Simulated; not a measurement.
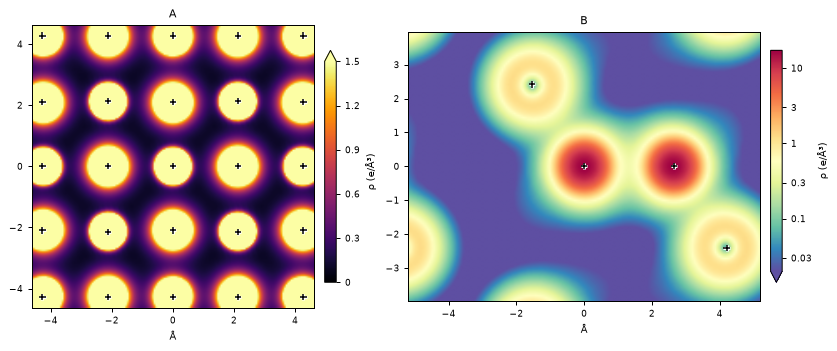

The valence charge density (pseudo) of 2 systems, each on a plane through atoms (crosses mark nuclei in the plane).

Level of theory: DFT r2SCAN, scalar-relativistic, plane waves, PAW.

System 1: HgBr, the (110) plane of the conventional cell. Space group P-3m1; a structure generated by program, which may or may not match a known phase.

System 2: Mg3ZnO4, the (100) plane of the conventional cell. Space group I4/mmm; a structure generated by program, which may or may not match a known phase; computed pressure about −6 GPa in this cell.

```
Mg Zn O
1.0
     4.27126    0.00000    0.00000
     0.00000    4.27126    0.00000
     0.00000    0.00000    8.55996
Mg Zn O
6 2 8
Direct
  0.00000 0.00000 0.00000
  0.50000 0.50000 0.50000
  0.00000 0.50000 0.25000
  0.50000 0.00000 0.75000
  0.50000 0.00000 0.25000
  0.00000 0.50000 0.75000
  0.00000 0.00000 0.50000
  0.50000 0.50000 0.00000
  0.00000 0.00000 0.75473
  0.50000 0.50000 0.25473
  0.00000 0.50000 0.00000
  0.50000 0.00000 0.50000
  0.00000 0.00000 0.24527
  0.50000 0.50000 0.74527
  0.50000 0.00000 0.00000
  0.00000 0.50000 0.50000
```

> Which map belongs to which system?

Panel A is system 2, Mg3ZnO4: the plane holds Mg, Zn and O. Mg–O (2.10 Å): ρ is about 0.34 e/Å³ halfway. Panel B is system 1, HgBr: the plane holds Hg and Br. Hg–Hg (2.66 Å): ρ at the midpoint is about 0.44 e/Å³.

Time and hardware: of two timed runs behind this (r2SCAN single point; inputs of 4 to 8 atoms), the shorter took 45 s of wall time and the longer 1.9 min, on one thread of Intel Xeon 6975P-C (Granite Rapids). Launch command of the longer: `dft run input.yaml --threads 1 --pin off --max-ram 2560MiB --backend cpu --events-out ev --progress --plain --runs-dir out`. The hosts were shared, so the times are rough. The program was a development build.
